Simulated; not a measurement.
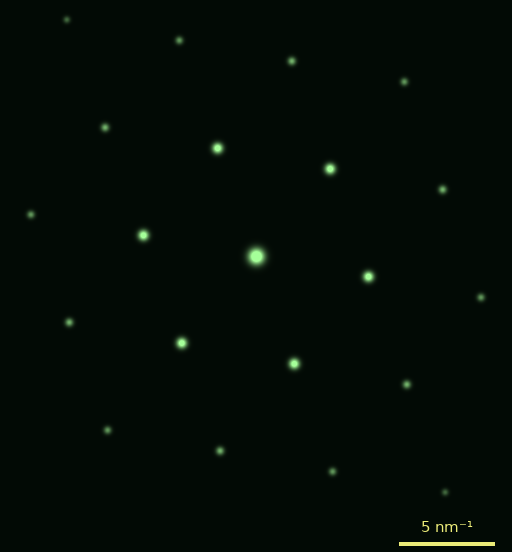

The pattern is a kinematic simulation for 200 kV electrons (no multiple scattering; isotropic B = 0.5 Å²).

Phase: C, space group Im-3m (No. 229), a = 2.344 Å. Structure: the input geometry of an electronic-structure calculation (not necessarily at equilibrium); the starting structure was generated, so it need not be a known form of this composition.

```csv
atom,site,symmetry,x,y,z
C,2a,m-3m,0.0000,0.0000,0.0000
```

Question: Which low-index zone axis gives this pattern?

Answer: The spots form a hexagonal net with both shortest vectors at d = 1.66 Å, 60.0° apart. They index as -1 1 0 and -1 0 1, so the zone axis is [111] (or an equivalent direction of <111>).

The calculation behind this needed 1.6 s on 2 threads (processor not recorded). The program was a development build.
